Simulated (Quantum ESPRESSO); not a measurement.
# Projected density-of-states run of ReSe$_{2}$ (part 1 of 3)

System: ReSe$_{2}$ (C2/m, 3 atoms in the cell).
Method: Kohn-Sham DFT of a periodic cell, PBE, DFT+U, JTH 2.0 PBE, spin-polarised (Quantum ESPRESSO 7.5).

The structure was built on a prototype by a generator; it need not be a known phase.

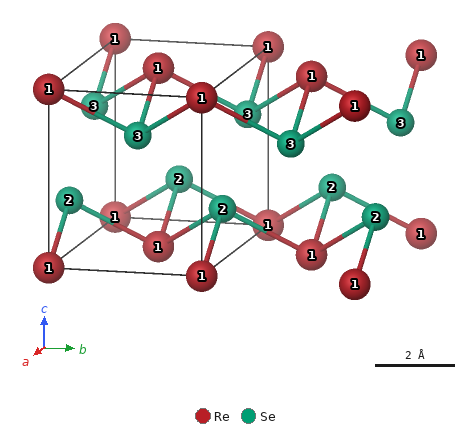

Fig. 1: The structure (ball-and-stick view of the cell 2 times as large as that of the calculation, set on its symmetry axes, repeated 1 × 2 × 1, seen slightly off an axis; atoms are numbered from 1 in the order of the input).

Input file:
```
&CONTROL
  calculation = 'scf'
  prefix = 'pwscf'
  outdir = './tmp'
  pseudo_dir = './pseudo'
  tprnfor = .true.
  disk_io = 'low'
/
&SYSTEM
  ibrav = 0
  nat = 3
  ntyp = 2
  ecutwfc = 36
  ecutrho = 216
  nbnd = 24
  occupations = 'smearing'
  smearing = 'gaussian'
  degauss = 0.00367493
  nspin = 2
  starting_magnetization(1) = 0.2
  starting_magnetization(2) = 0
  nosym = .true.
/
&ELECTRONS
  conv_thr = 1.2d-07
  electron_maxstep = 120
  mixing_beta = 0.3
  mixing_ndim = 12
  startingpot = 'file'
  mixing_fixed_ns = 5
/
ATOMIC_SPECIES
Re   186.2070 Re.GGA_PBE-JTH.UPF
Se    78.9710 Se.GGA_PBE-JTH.UPF
CELL_PARAMETERS angstrom
   3.2865041900   -2.0146924400    0.0000000000
   3.2865041900    2.0146924400    0.0000000000
  -0.0032356000    0.0000000000    4.6346600900
ATOMIC_POSITIONS crystal
Re     0.0000000000    0.0000000000    0.0000000000
Se     0.6879000000    0.6879000000    0.2889000000
Se     0.3121000000    0.3121000000    0.7111000000
K_POINTS automatic
4 4 3 0 0 0
HUBBARD {ortho-atomic}
U Re-5d 5.0
```

File pp_density.in:
```
&INPUTPP
  prefix = 'pwscf'
  outdir = './tmp'
  filplot = 'density.dat'
  plot_num = 0
/
&PLOT
  nfile = 1
  filepp(1) = 'density.dat'
  iflag = 3
  output_format = 6
  fileout = 'density.cube'
/
```

File pp_potential.in:
```
&INPUTPP
  prefix = 'pwscf'
  outdir = './tmp'
  filplot = 'potential.dat'
  plot_num = 11
/
&PLOT
  nfile = 1
  filepp(1) = 'potential.dat'
  iflag = 3
  output_format = 6
  fileout = 'potential.cube'
/
```

File pp_spin.in:
```
&INPUTPP
  prefix = 'pwscf'
  outdir = './tmp'
  filplot = 'spin.dat'
  plot_num = 6
/
&PLOT
  nfile = 1
  filepp(1) = 'spin.dat'
  iflag = 3
  output_format = 6
  fileout = 'spin.cube'
/
```

File nscf.in:
```
&CONTROL
  calculation = 'nscf'
  prefix = 'pwscf'
  outdir = './tmp'
  pseudo_dir = './pseudo'
  disk_io = 'low'
/
&SYSTEM
  ibrav = 0
  nat = 3
  ntyp = 2
  ecutwfc = 36
  ecutrho = 216
  nbnd = 24
  occupations = 'tetrahedra_opt'
  nspin = 2
  starting_magnetization(1) = 0.2
  starting_magnetization(2) = 0
  nosym = .true.
/
&ELECTRONS
  conv_thr = 1d-08
  electron_maxstep = 120
  mixing_beta = 0.3
  mixing_ndim = 12
  startingpot = 'file'
  mixing_fixed_ns = 5
/
ATOMIC_SPECIES
Re   186.2070 Re.GGA_PBE-JTH.UPF
Se    78.9710 Se.GGA_PBE-JTH.UPF
CELL_PARAMETERS angstrom
   3.2865041900   -2.0146924400    0.0000000000
   3.2865041900    2.0146924400    0.0000000000
  -0.0032356000    0.0000000000    4.6346600900
ATOMIC_POSITIONS crystal
Re     0.0000000000    0.0000000000    0.0000000000
Se     0.6879000000    0.6879000000    0.2889000000
Se     0.3121000000    0.3121000000    0.7111000000
K_POINTS automatic
6 6 5 0 0 0
HUBBARD {ortho-atomic}
U Re-5d 5.0
```

File projwfc.in:
```
&PROJWFC
  prefix = 'pwscf'
  outdir = './tmp'
  filpdos = 'p'
  Emin = -4
  Emax = 21
  DeltaE = 0.05
/
```

File start.in:
```
&CONTROL
  calculation = 'scf'
  prefix = 'pwscf'
  outdir = './tmp'
  pseudo_dir = './pseudo'
  disk_io = 'nowf'
/
&SYSTEM
  ibrav = 0
  nat = 3
  ntyp = 2
  ecutwfc = 36
  ecutrho = 216
  nbnd = 24
  occupations = 'smearing'
  smearing = 'gaussian'
  degauss = 0.00367493
  nspin = 2
  starting_magnetization(1) = 0.2
  starting_magnetization(2) = 0
  nosym = .true.
/
&ELECTRONS
  conv_thr = 1.2d-07
  electron_maxstep = 1
  mixing_beta = 0.3
  mixing_ndim = 12
  scf_must_converge = .false.
/
ATOMIC_SPECIES
Re   186.2070 Re.GGA_PBE-JTH.UPF
Se    78.9710 Se.GGA_PBE-JTH.UPF
CELL_PARAMETERS angstrom
   3.2865041900   -2.0146924400    0.0000000000
   3.2865041900    2.0146924400    0.0000000000
  -0.0032356000    0.0000000000    4.6346600900
ATOMIC_POSITIONS crystal
Re     0.0000000000    0.0000000000    0.0000000000
Se     0.6879000000    0.6879000000    0.2889000000
Se     0.3121000000    0.3121000000    0.7111000000
K_POINTS automatic
4 4 3 0 0 0
HUBBARD {ortho-atomic}
U Re-5d 5.0
```

Command:
```bash
OMP_NUM_THREADS=1 pw.x -in start.in > start.out
cp occup.txt tmp/pwscf.save/occup.txt
OMP_NUM_THREADS=1 pw.x -in pw.in > pw.out
OMP_NUM_THREADS=1 pp.x -in pp_density.in > pp_density.out
OMP_NUM_THREADS=1 pp.x -in pp_potential.in > pp_potential.out
OMP_NUM_THREADS=1 pp.x -in pp_spin.in > pp_spin.out
OMP_NUM_THREADS=1 pw.x -in nscf.in > nscf.out
OMP_NUM_THREADS=1 projwfc.x -in projwfc.in > projwfc.out
```

What the program printed:
```
This program is part of the open-source Quantum ESPRESSO suite
     for quantum simulation of materials; please cite
         "P. Giannozzi et al., J. Phys.:Condens. Matter 21 395502 (2009);
         "P. Giannozzi et al., J. Phys.:Condens. Matter 29 465901 (2017);
         "P. Giannozzi et al., J. Chem. Phys. 152 154105 (2020);
          URL
     in publications or presentations arising from this work. More details at

     file Re.GGA_PBE-JTH.UPF: wavefunction(s)  6P 5D 0D renormalized
     file Se.GGA_PBE-JTH.UPF: wavefunction(s)  0S 4P 0P renormalized

     G-vector sticks info
     --------------------
     sticks:   dense  smooth     PW     G-vecs:    dense   smooth      PW
     Sum         809     537    165                22165    12051    2075

     Using Slab Decomposition

     bravais-lattice index     =            0
     lattice parameter (alat)  =       7.2847  a.u.
     unit-cell volume          =     414.1784 (a.u.)^3
     number of atoms/cell      =            3
     number of atomic types    =            2
     number of electrons       =        27.00
     number of Kohn-Sham states=           24
     kinetic-energy cutoff     =      36.0000  Ry
     charge density cutoff     =     216.0000  Ry
     scf convergence threshold =      1.2E-07
     mixing beta               =       0.3000
     number of iterations used =           12  plain     mixing
     Exchange-correlation= SLA PW PBX PBC
                           (   1   4   3   4   0   0   0)
     Hubbard projectors: ortho-atomic
     Hubbard parameters of DFT+U (Dudarev formulation) in eV:
     U(Re-5d) =  5.0000

     Internal variables: lda_plus_u =T, lda_plus_u_kind = 0

     Internal variables: orbital_resolved =F, hub_pot_fix =F, apply_U = F

     celldm(1)=   7.284666  celldm(2)=   0.000000  celldm(3)=   0.000000
     celldm(4)=   0.000000  celldm(5)=   0.000000  celldm(6)=   0.000000

     crystal axes: (cart. coord. in units of alat)
               a(1) = (   0.852557  -0.522634   0.000000 )
               a(2) = (   0.852557   0.522634   0.000000 )
               a(3) = (  -0.000839   0.000000   1.202284 )

     reciprocal axes: (cart. coord. in units 2 pi/alat)
               b(1) = (  0.586471 -0.956692  0.000409 )
               b(2) = (  0.586471  0.956692  0.000409 )
               b(3) = ( -0.000000  0.000000  0.831750 )

     PseudoPot. # 1 for Re read from file:
     Re.GGA_PBE-JTH.UPF
     Pseudo is Projector augmented-wave + core cor, Zval = 15.0
     Generated using ATOMPAW code
     Shape of augmentation charge: BESSEL
     Using radial grid of 1123 points,  6 beta functions with:
                l(1) =   0
                l(2) =   0
                l(3) =   1
                l(4) =   1
                l(5) =   2
                l(6) =   2
     Q(r) pseudized with 0 coefficients

     PseudoPot. # 2 for Se read from file:
     Se.GGA_PBE-JTH.UPF
     Pseudo is Projector augmented-wave + core cor, Zval =  6.0
     Generated using ATOMPAW code
     Shape of augmentation charge: BESSEL
     Using radial grid of 1059 points,  4 beta functions with:
                l(1) =   0
                l(2) =   0
                l(3) =   1
                l(4) =   1
     Q(r) pseudized with 0 coefficients

     atomic species   valence    mass     pseudopotential
     Re               15.00   186.20700     Re( 1.00)
     Se                6.00    78.97100     Se( 1.00)

     Starting magnetic structure
     atomic species   magnetization
     Re              0.200
     Se              0.000

     No symmetry found

   Cartesian axes

     site n.     atom                  positions (alat units)
         1        Re     tau(   1) = (   0.0000000   0.0000000   0.0000000  )
         2        Se     tau(   2) = (   1.1727053  -0.0000000   0.3473399  )
         3        Se     tau(   3) = (   0.5315692  -0.0000000   0.8549442  )

     number of k points=    26  Gaussian smearing, width (Ry)=  0.0037
                       cart. coord. in units 2pi/alat
        k(    1) = (   0.0000000   0.0000000   0.0000000), wk =   0.0208333
        k(    2) = (   0.0000000   0.0000000   0.2772501), wk =   0.0416667
        k(    3) = (   0.1466178   0.2391729   0.0001024), wk =   0.0416667
        k(    4) = (   0.1466178   0.2391729   0.2773524), wk =   0.0416667
        k(    5) = (   0.1466178   0.2391729  -0.2771477), wk =   0.0416667
        k(    6) = (  -0.2932355  -0.4783459  -0.0002047), wk =   0.0208333
        k(    7) = (  -0.2932355  -0.4783459   0.2770453), wk =   0.0416667
        k(    8) = (   0.1466178  -0.2391729   0.0001024), wk =   0.0416667
        k(    9) = (   0.1466178  -0.2391729   0.2773524), wk =   0.0416667
        k(   10) = (   0.1466178  -0.2391729  -0.2771477), wk =   0.0416667
        k(   11) = (   0.2932355   0.0000000   0.0002047), wk =   0.0416667
        k(   12) = (   0.2932355   0.0000000   0.2774548), wk =   0.0416667
        k(   13) = (   0.2932355   0.0000000  -0.2770453), wk =   0.0416667
        k(   14) = (  -0.1466178  -0.7175188  -0.0001024), wk =   0.0416667
        k(   15) = (  -0.1466178  -0.7175188   0.2771477), wk =   0.0416667
        k(   16) = (  -0.1466178  -0.7175188  -0.2773524), wk =   0.0416667
        k(   17) = (   0.0000000  -0.4783459   0.0000000), wk =   0.0416667
        k(   18) = (   0.0000000  -0.4783459   0.2772501), wk =   0.0416667
        k(   19) = (   0.0000000  -0.4783459  -0.2772501), wk =   0.0416667
        k(   20) = (  -0.2932355   0.4783459  -0.0002047), wk =   0.0208333
        k(   21) = (  -0.2932355   0.4783459   0.2770453), wk =   0.0416667
        k(   22) = (  -0.1466178   0.7175188  -0.0001024), wk =   0.0416667
        k(   23) = (  -0.1466178   0.7175188   0.2771477), wk =   0.0416667
        k(   24) = (  -0.1466178   0.7175188  -0.2773524), wk =   0.0416667
        k(   25) = (  -0.5864711   0.0000000  -0.0004094), wk =   0.0208333
        k(   26) = (  -0.5864711   0.0000000   0.2768406), wk =   0.0416667

     Dense  grid:    22165 G-vectors     FFT dimensions: (  36,  36,  45)

     Smooth grid:    12051 G-vectors     FFT dimensions: (  27,  27,  36)

     Check: negative core charge=   -0.000011
     Generating pointlists ...
     new r_m :   0.2622 (alat units)  1.9102 (a.u.) for type    1
     new r_m :   0.2622 (alat units)  1.9102 (a.u.) for type    2

     The initial density is read from file :
     ./tmp/pwscf.save/charge-density

     negative rho (up, down):  2.437E-04 8.543E-04
     Number of Hubbard iterations with fixed ns =  5

     STARTING HUBBARD OCCUPATIONS:

     =================== HUBBARD OCCUPATIONS ===================
     ------------------------ ATOM    1 ------------------------
     Tr[ns(  1)] (up, down, total) =   3.00000  0.00000  3.00000
     Atomic magnetic moment for atom   1 =   3.00000
     SPIN  1
     eigenvalues:
      -0.000  0.000  1.000  1.000  1.000
     eigenvectors (columns):
       0.726 -0.195 -0.216 -0.599  0.172
      -0.022  0.656  0.300 -0.489 -0.490
      -0.645 -0.357 -0.353 -0.566 -0.101
       0.216 -0.516  0.096  0.164 -0.807
      -0.100 -0.370  0.854 -0.232  0.264
     occupation matrix ns (before diag.):
       0.435  0.144  0.398 -0.258  0.000
       0.144  0.569  0.221  0.344  0.241
       0.398  0.221  0.456 -0.045 -0.197
      -0.258  0.344 -0.045  0.687 -0.169
       0.000  0.241 -0.197 -0.169  0.853
     SPIN  2
     eigenvalues:
       0.000  0.000  0.000  0.000  0.000
     eigenvectors (columns):
       1.000  0.000  0.000  0.000  0.000
       0.000  1.000  0.000  0.000  0.000
       0.000  0.000  1.000  0.000  0.000
       0.000  0.000  0.000  1.000  0.000
       0.000  0.000  0.000  0.000  1.000
     occupation matrix ns (before diag.):
       0.000  0.000  0.000  0.000  0.000
       0.000  0.000  0.000  0.000  0.000
       0.000  0.000  0.000  0.000  0.000
       0.000  0.000  0.000  0.000  0.000
       0.000  0.000  0.000  0.000  0.000

     Number of occupied Hubbard levels =    3.0000

     Atomic wfc used for Hubbard projectors are orthogonalized

     Starting wfcs are   34 randomized atomic wfcs

     Self-consistent Calculation

     iteration #  1     ecut=    36.00 Ry     beta= 0.30
     Davidson diagonalization with overlap
     c_bands:  1 eigenvalues not converged
     c_bands:  1 eigenvalues not converged
     ethr =  1.00E-05,  avg # of iterations = 13.4

     =================== HUBBARD OCCUPATIONS ===================
     ------------------------ ATOM    1 ------------------------
     Tr[ns(  1)] (up, down, total) =   4.26456  0.93584  5.20040
     Atomic magnetic moment for atom   1 =   3.32872
     SPIN  1
     eigenvalues:
       0.662  0.777  0.910  0.947  0.969
     eigenvectors (columns):
      -0.397 -0.308 -0.092 -0.752 -0.416
      -0.488  0.788  0.017  0.128 -0.353
       0.753  0.368 -0.271 -0.322 -0.348
      -0.193  0.144 -0.822 -0.133  0.499
      -0.036 -0.358 -0.493  0.544 -0.576
     occupation matrix ns (before diag.):
       0.889 -0.010  0.107 -0.022 -0.019
      -0.010  0.776  0.058 -0.050  0.048
       0.107  0.058  0.762  0.020  0.030
      -0.022 -0.050  0.020  0.914 -0.014
      -0.019  0.048  0.030 -0.014  0.923
     SPIN  2
     eigenvalues:
       0.064  0.101  0.120  0.283  0.367
     eigenvectors (columns):
       0.608  0.001  0.794  0.003 -0.018
      -0.507  0.004  0.370 -0.004 -0.778
       0.005  0.697 -0.007  0.717 -0.006
       0.611 -0.007 -0.482 -0.007 -0.628
       0.003  0.717 -0.001 -0.697  0.004
     occupation matrix ns (before diag.):
       0.099  0.021  0.000 -0.018 -0.000
       0.021  0.255  0.001  0.138 -0.000
       0.000  0.001  0.195  0.000 -0.091
      -0.018  0.138  0.000  0.197  0.000
      -0.000 -0.000 -0.091  0.000  0.190

     Number of occupied Hubbard levels =    5.2004

     RESET ns to initial values (iter <= mixing_fixed_ns)

     negative rho (up, down):  2.227E-04 8.289E-04

     total energy              =   -1173.54518816 Ry
     estimated scf accuracy    <       0.01085211 Ry

     total magnetization       =     3.04 Bohr mag/cell
     absolute magnetization    =     3.94 Bohr mag/cell

     iteration #  2     ecut=    36.00 Ry     beta= 0.30
     Davidson diagonalization with overlap
     ethr =  4.02E-05,  avg # of iterations =  1.0

     RESET ns to initial values (iter <= mixing_fixed_ns)

     negative rho (up, down):  2.177E-04 8.306E-04

     total energy              =   -1173.54566113 Ry
     estimated scf accuracy    <       0.00364185 Ry

     total magnetization       =     3.04 Bohr mag/cell
     absolute magnetization    =     3.92 Bohr mag/cell

     iteration #  3     ecut=    36.00 Ry     beta= 0.30
     Davidson diagonalization with overlap
     ethr =  1.35E-05,  avg # of iterations =  1.0

     RESET ns to initial values (iter <= mixing_fixed_ns)

     negative rho (up, down):  2.060E-04 8.273E-04

     total energy              =   -1173.54592650 Ry
     estimated scf accuracy    <       0.00108490 Ry

     total magnetization       =     3.04 Bohr mag/cell
     absolute magnetization    =     3.92 Bohr mag/cell

     iteration #  4     ecut=    36.00 Ry     beta= 0.30
     Davidson diagonalization with overlap
     ethr =  4.02E-06,  avg # of iterations =  1.6

     RESET ns to initial values (iter <= mixing_fixed_ns)

     negative rho (up, down):  2.003E-04 8.261E-04

     total energy              =   -1173.54610905 Ry
     estimated scf accuracy    <       0.00012530 Ry

     total magnetization       =     3.04 Bohr mag/cell
     absolute magnetization    =     3.92 Bohr mag/cell

     iteration #  5     ecut=    36.00 Ry     beta= 0.30
     Davidson diagonalization with overlap
     ethr =  4.64E-07,  avg # of iterations =  2.1

     RESET ns to initial values (iter <= mixing_fixed_ns)

     negative rho (up, down):  1.945E-04 8.155E-04

     total energy              =   -1173.54613899 Ry
     estimated scf accuracy    <       0.00001055 Ry

     total magnetization       =     3.04 Bohr mag/cell
     absolute magnetization    =     3.92 Bohr mag/cell

     iteration #  6     ecut=    36.00 Ry     beta= 0.30
     Davidson diagonalization with overlap
     ethr =  3.91E-08,  avg # of iterations =  2.0

     negative rho (up, down):  1.945E-04 8.155E-04

     total energy              =   -1173.54614361 Ry
     estimated scf accuracy    <       0.27908507 Ry

     total magnetization       =     3.04 Bohr mag/cell
     absolute magnetization    =     3.91 Bohr mag/cell

     iteration #  7     ecut=    36.00 Ry     beta= 0.30
     Davidson diagonalization with overlap
     ethr =  3.91E-08,  avg # of iterations =  1.0

     negative rho (up, down):  1.931E-04 8.121E-04

     total energy              =   -1173.54615266 Ry
     estimated scf accuracy    <       0.27908385 Ry

     total magnetization       =     3.04 Bohr mag/cell
     absolute magnetization    =     3.91 Bohr mag/cell

     iteration #  8     ecut=    36.00 Ry     beta= 0.30
     Davidson diagonalization with overlap
     ethr =  3.91E-08,  avg # of iterations =  1.0

     negative rho (up, down):  2.014E-04 8.308E-04

     total energy              =   -1173.54609403 Ry
     estimated scf accuracy    <       0.27909897 Ry

     total magnetization       =     3.04 Bohr mag/cell
     absolute magnetization    =     3.91 Bohr mag/cell

     iteration #  9     ecut=    36.00 Ry     beta= 0.30
     Davidson diagonalization with overlap
     ethr =  3.91E-08,  avg # of iterations =  1.0

     negative rho (up, down):  9.378E-05 4.928E-04

     total energy              =   -1173.54773350 Ry
     estimated scf accuracy    <       0.27911288 Ry

     total magnetization       =     3.04 Bohr mag/cell
     absolute magnetization    =     3.91 Bohr mag/cell

     iteration # 10     ecut=    36.00 Ry     beta= 0.30
     Davidson diagonalization with overlap
     ethr =  3.91E-08,  avg # of iterations =  2.4

     negative rho (up, down):  9.346E-05 4.921E-04

     total energy              =   -1173.54776058 Ry
     estimated scf accuracy    <       0.27874563 Ry

     total magnetization       =     3.04 Bohr mag/cell
     absolute magnetization    =     3.92 Bohr mag/cell

     iteration # 11     ecut=    36.00 Ry     beta= 0.30
     Davidson diagonalization with overlap
     ethr =  3.91E-08,  avg # of iterations =  1.0
```

Timing: the Quantum ESPRESSO run behind this (3 atoms in its input) took 4.9 min (wall time) on one thread of Arm Neoverse V1. The host was shared, so the time is rough.
